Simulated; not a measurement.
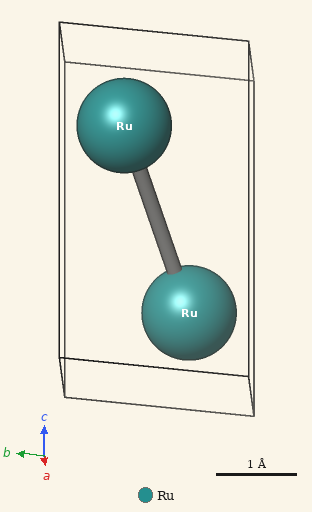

Starting structure of solid Ru (built on the hcp type) (coarse preliminary run). The picture is a ball-and-stick view of the cell of the calculation, seen from a free direction.

The calculation used DFT PBE, scalar-relativistic, plane waves, PAW.

Input file:
```yaml
crystal:
  lattice:
    - [2.7, 0.0, 0.0]
    - [-1.35, 2.3382685902, 0.0]
    - [0.0, 0.0, 4.2768]
  atoms:
    - { symbol: Ru, position: [0.3333333333, 0.6666666667, 0.75] }
    - { symbol: Ru, position: [0.6666666667, 0.3333333333, 0.25] }
basis:
  ecutwfc: 600
  ecutrho_ratio: 5
kpoints:
  mp_grid: { grid: [8, 8, 6] }
hamiltonian:
  xc: pbe
scf:
  occupations: { method: gaussian, width: 0.05 }
output:
  forces: true
  stress: true
  eigenvalues: true
relax:
  f_tol: 0.03
  max_steps: 60
  cell: { stress_tol: 0.3 }
```

### What does the optimiser find from here?

The energy falls by 4.8 meV per atom in 1 accepted move (3 points after the start). All forces vanish by symmetry, so only the cell relaxes. Pressure: 6.06 GPa at the start and −0.05 GPa at the end. The line search rejected the trial step at point 1 of the run, counted from 0. At 1 point the geometry stayed and the basis and grid were re-selected for the new cell (energy shift of less than 0.05 meV per atom at most each time). No atom moves by more than 0.005 Å relative to the cell. The volume changes by +1.9 %, with a = b 2.700 → 2.719 Å (+0.7 %), c 4.277 → 4.296 Å (+0.5 %). Near-neighbour distances that change, for instance: Ru1–Ru1 2.700 → 2.719 Å, Ru1–Ru2 2.646 → 2.661 Å. The space group stays P6_3/mmc (No. 194). The run took of the order of 10 core-seconds on a shared host.

Step by step:

```
step  E − E(0), meV/atom  pressure, GPa  volume, Å³/atom                      note
   0                0.00           6.06           13.500                          
   1                0.21          -5.68           14.021                  rejected
   2               -4.78          -0.05           13.757                          
   3               -4.78          -0.05           13.757  same geometry, new basis
```

The structure at the end:

```xyz
2
Lattice="2.7194 0.0000 0.0000 -1.3597 2.3551 0.0000 0.0000 0.0000 4.2961" Properties=species:S:1:pos:R:3 pbc="T T T"
Ru    0.0000    1.5700    3.2220
Ru    1.3597    0.7850    1.0740
```
